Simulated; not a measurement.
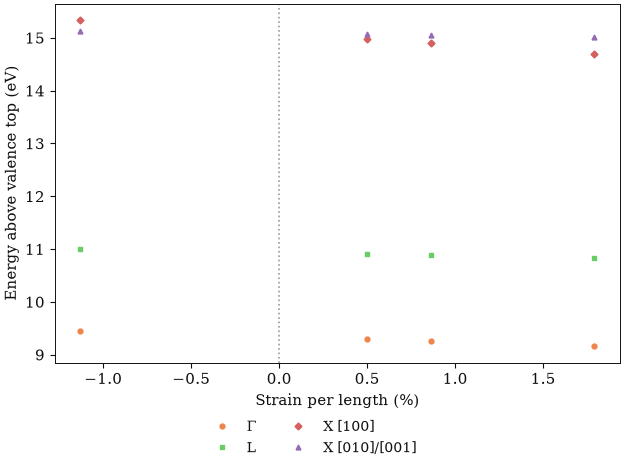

Lowest conduction level at each named k point, counted from the valence-band top at Γ. One run is left out (dotted line).

System: rocksalt LiF, space group Fm-3m (No. 225), 2 atoms in the primitive cell, relaxed with r2SCAN; unstrained, cubic a = 3.990 Å. The cell is strained along x with the other two lengths held; symmetry fixes the atoms. Points keep the names of the unstrained cell; those that the strain makes unlike carry their directions on the cubic axes x, y, z. Computed with an electronic-structure code: PBE, built-in PAW set, no spin polarisation, no spin-orbit coupling, 10×10×10 k mesh, 420 eV cutoff.

```
 strain  Γ (eV)  L (eV)  X [100] (eV)  X [010]/[001] (eV)
−1.13 %    9.44   11.00         15.34               15.12
 +0.5 %    9.29   10.91         14.98               15.07
+0.86 %    9.26   10.89         14.90               15.05
+1.79 %    9.16   10.83         14.69               15.01
```

Estimate the values at 0 %.

Fits through the other points give 9.34 eV at Γ, 10.94 eV at L, 15.09 eV at X [100] and 15.08 eV at X [010]/[001] (straight lines). The run itself gives 9.35, 10.95, 15.09 and 15.09 eV, within 0.01 eV of the estimates.

How does the strain split the X points of the conduction band?

Unstrained, the X points are equivalent. At +1.79 % the lowest conduction level is 14.69 eV at X [100] and 15.01 eV at X [010]/[001] above the valence top, a splitting of 0.32 eV, or 181 meV for each 1 % of strain on average.

The strain splits the threefold valence top at Γ, and levels count from its highest part. LDA, GGA and most meta-GGA functionals understate gaps.

Time and hardware: 5 timed runs behind this (PBE single point; inputs of 2 atoms) needed 0.42 to 1.4 s of wall time each (median 0.79 s), on 2 to 4 threads of Arm Neoverse N1 (where recorded). Launch command of the longest: `dft run input.yaml --threads 4 --pin off --max-ram 3686MiB --backend cpu --events-out ev --progress --plain --runs-dir out`. Some hosts were shared with other jobs. The program was a development build.
